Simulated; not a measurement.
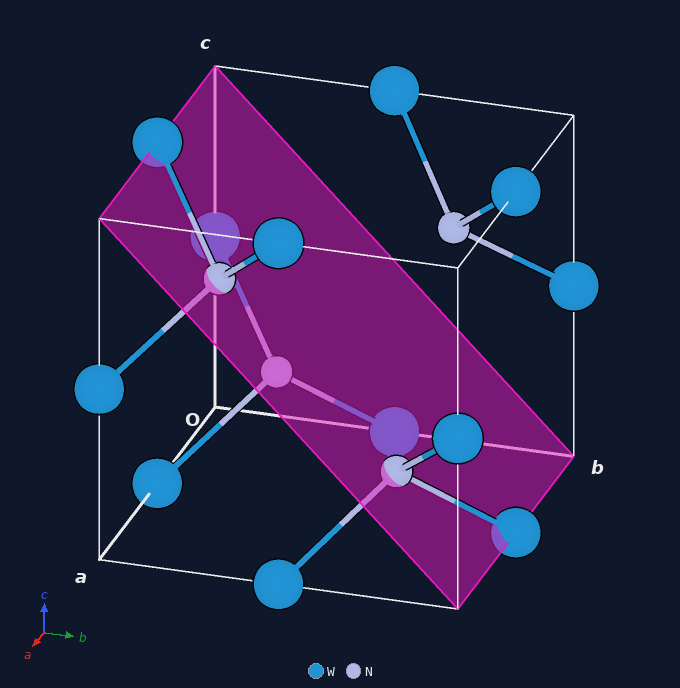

Crystal: W₃N₄, the geometry relaxed with DFT PBE, scalar-relativistic, plane waves, PAW; the starting structure was generated, so it need not be a known form of this composition. Every member of one family of equally spaced planes, hx + ky + lz = a whole number, that cuts the unit cell is shaded (one member passes through the origin O, touching the cell only at an edge or corner). All values are computed from the atomic coordinates in the standard setting (tolerance 0.002 Å).

a = 4.532 Å, b = 4.532 Å, c = 4.532 Å, α = 90.00°, β = 90.00°, γ = 90.00°.

**What are the Miller indices?**

(0 1 1); the opposite sign names the same planes. The member next to the origin meets the axes a never, b at 1, c at 1.

**What is the spacing?**

d = 3.204 Å.

**Which atoms of the cell lie in these planes (within 0.03 Å)?**

1 of the 3 W, 2 of the 4 N.

**The space group is No. 215, P-43m. How many reflections hkl are equivalent to this one (itself included), and does it occur?**

12 reflections are equivalent in the Laue class m-3m. The space group allows the reflection.

The PBE cell relaxation behind this (7 atoms in its input) took 69 s of wall time on one thread of Intel Xeon Platinum 8259CL (Skylake/Cascade Lake), with a peak memory of 0.45 GiB. The host was shared, so the time is rough. The program was a development build.
